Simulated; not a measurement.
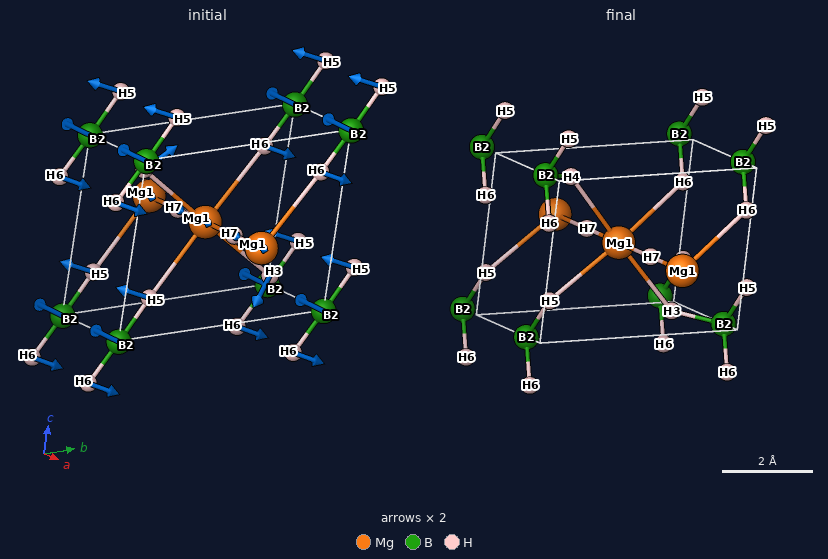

The structure of solid MgBH5 (built on the AlCrF5-71 type type) before (left) and after (right) a relaxation, at one scale. The blue arrows give the displacements (the part carried along by the change of the cell is left out), 2 times their true length.

Style: ball-and-stick. Shown: the cell of the calculation, reduced to other axes, slightly off an axis. Lengths and directions refer to the drawn axes.

Case: shaken.

Computed with DFT, PBEsol, plane waves, PAW. Set-up: plane-wave cutoff 420 eV; k-point mesh 6 × 6 × 6; occupations fermi dirac; smearing width 0.05 eV; no spin polarisation; cell and atoms relaxed; force threshold 0.01 eV/Å; at most 120 steps.

Q: Describe what moved and what it gained.

A: The energy falls by 492 meV per atom in 16 accepted moves (19 points after the start). Largest force component: 1.3 eV/Å at the start, 0.0021 eV/Å at the end. Pressure: 1.26 GPa at the start and 0.00 GPa at the end. The line search rejected the trial step at point 12 of the run, counted from 0. The SCF was repeated twice at an unchanged geometry on a basis and grid sized afresh for the cell, which shifted the energy by 0.9 meV per atom at most. The atom that moves furthest relative to the cell is B2 (0.76 Å along −a). By element the largest moves are B 0.76 Å, H 0.53 Å, Mg 0.10 Å. Cell: a 3.213 → 3.580 Å (+11.4 %), b 4.646 → 4.433 Å (−4.6 %), c 4.691 → 4.434 Å (−5.5 %), α 76.0° → 80.6°, β 70.4° → 66.2°, γ 70.6° → 66.2°. Volume −4.2 %. Among the contacts that change: B2–H3 1.814 → 1.232 Å, B2–H4 1.763 → 1.232 Å, Mg1–H7 1.587 → 1.790 Å, Mg1–H7 (another image) 1.626 → 1.790 Å. New near contacts form, among them: B2–H3 (1.81 → 1.23 Å), B2–H4 (1.76 → 1.23 Å). Among the angles between lasting bonds that change: H5–B2–H6 177.3° → 105.0°, Mg1–H5–B2 178.3° → 131.2°, H3–Mg1–H4 178.6° → 172.0°. The space group (tolerance 0.01 Å) goes from P1 (No. 1) to I-4 (No. 82). The run took 22 s on 4 threads of Intel(R) Xeon(R) 6975P-C (Granite Rapids) (shared host), peak memory 0.51 GiB.
